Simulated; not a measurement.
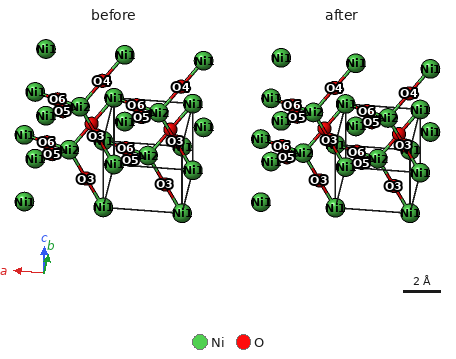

The structure of crystalline NiO2 (built on the cuprite_224 type) (coarse preliminary run) before (left) and after (right) a relaxation, at one scale.

Style: ball-and-stick. Shown: the cell of the calculation, repeated 2 × 2 × 1 with one cell outlined, from a free direction.

Case: anti-cuprite type (Pn-3m, No. 224).

Computed with DFT r2SCAN, scalar-relativistic, plane waves, PAW.

Input file:
```yaml
crystal:
  lattice:
    - [4.3852570779, 0.0, 0.0]
    - [0.0, 4.3852570779, 0.0]
    - [0.0, 0.0, 4.3852570779]
  atoms:
    - { symbol: Ni, position: [0.0, 0.0, 0.0], spin: 2.11 }
    - { symbol: Ni, position: [0.5, 0.5, 0.5], spin: 2.11 }
    - { symbol: O, position: [0.25, 0.25, 0.25], spin: 1.03 }
    - { symbol: O, position: [0.25, 0.75, 0.75], spin: 1.03 }
    - { symbol: O, position: [0.75, 0.75, 0.25], spin: 1.03 }
    - { symbol: O, position: [0.75, 0.25, 0.75], spin: 1.03 }
basis:
  ecutwfc: 500
kpoints:
  mp_grid: { grid: [4, 4, 4] }
hamiltonian:
  xc: r2scan
scf:
  occupations: { method: gaussian, width: 0.1 }
  lower_state_search: "off"
output:
  forces: true
  stress: true
  eigenvalues: true
  populations: true
magnetization:
  spin_polarized: true
relax:
  adjacent_minimum: "off"
  f_tol: 0.04
  max_steps: 70
  cell: { stress_tol: 0.4 }
```

Launched with:
```bash
dft run input.yaml --threads 1 --pin off --max-ram 2560MiB --backend cpu --events-out ev --progress --plain --runs-dir out
```

Summarise the run.

After 3 accepted moves (4 points after the start) the energy has fallen by 125 meV per atom. All forces vanish by symmetry, so only the cell relaxes. The pressure goes from −15.95 to 0.00 GPa. At 1 point the geometry stayed and the basis and grid were re-selected for the new cell (energy shift of 1.9 meV per atom at most each time). No atom moves by more than 0.005 Å relative to the cell. Cell: a = b = c 4.385 → 4.151 Å (−5.3 %). Volume −15.2 %. Some distances before and after: Ni1–O3 1.899 → 1.797 Å. The space group stays Pn-3m (No. 224). Cost: 40 s on 1 thread of Intel(R) Xeon(R) 6975P-C (Granite Rapids), with other jobs on the host, peak memory 0.59 GiB.
